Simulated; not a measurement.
Input of the run:

```
crystal:
  lattice:
    - [3.8998075734, 0.0, 0.0]
    - [0.0, 5.5151607609, 0.0]
    - [0.0, 0.0, 23.2727411413]
  atoms:
    - { symbol: Ca, position: [0.0, 0.5, 0.3200490884] }
    - { symbol: Tl, position: [0.5, 0.0, 0.3227255434] }
    - { symbol: Ca, position: [0.0, 0.0, 0.4436856701] }
    - { symbol: Tl, position: [0.5, 0.5, 0.4345067729] }
    - { symbol: Ca, position: [0.0, 0.5, 0.5563143304] }
    - { symbol: Tl, position: [0.5, 0.0, 0.5654932278] }
    - { symbol: Ca, position: [0.0, 0.0, 0.6799509129] }
    - { symbol: Tl, position: [0.5, 0.5, 0.6772744541] }
basis:
  ecutwfc: 420
kpoints:
  mp_grid: { grid: [9, 6, 1] }
  band_path:
    path: [[0.5, 0, 0], [0, 0, 0], [0, 0.5, 0], [0.5, 0.5, 0], [0, 0, 0]]
    npoints: 12
hamiltonian:
  xc: pbe
scf:
  occupations: { method: gaussian, width: 0.1 }
  n_extra_bands: 22
output:
  forces: true
  eigenvalues: true
  populations: true
  fatbands: true
  write_density: true
  write_potential: true
  elf: true
  volumetric_format: npy
efield:
  axis: 3
  dipole_correction: true
  ramp_width: 0.04
```

Command:
```bash
dft run input.yaml --threads 2 --pin off --max-ram 5632MiB --backend cpu --events-out ev --progress --plain --runs-dir out
```

Predict the main features of the band structure. The path is X–Γ–Y–S–Γ.

A metal: 4 bands cross the Fermi level along this path. Bands cross the Fermi level on every line of the path. At Y the nearest levels lie 1.68 eV below and 0.15 eV above the Fermi level.

Spin-orbit coupling is left out, which matters for Tl.

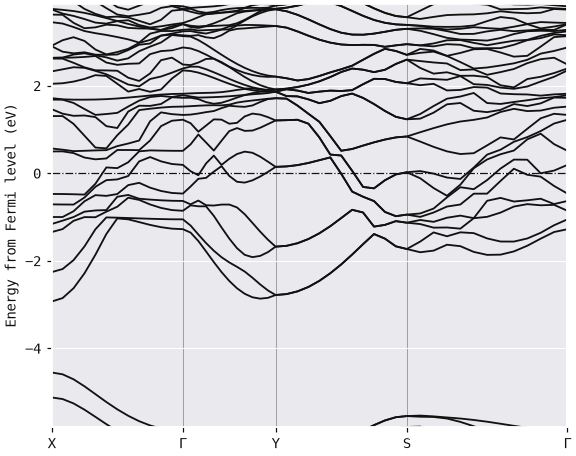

Band structure. Energies are counted from the Fermi level.

Cost: the PBE single point behind this (8 atoms in its input) took 2.6 min of wall time on 2 threads of Arm Neoverse V1, with a peak memory of 1.4 GiB. The host was shared, and the program was a development build.
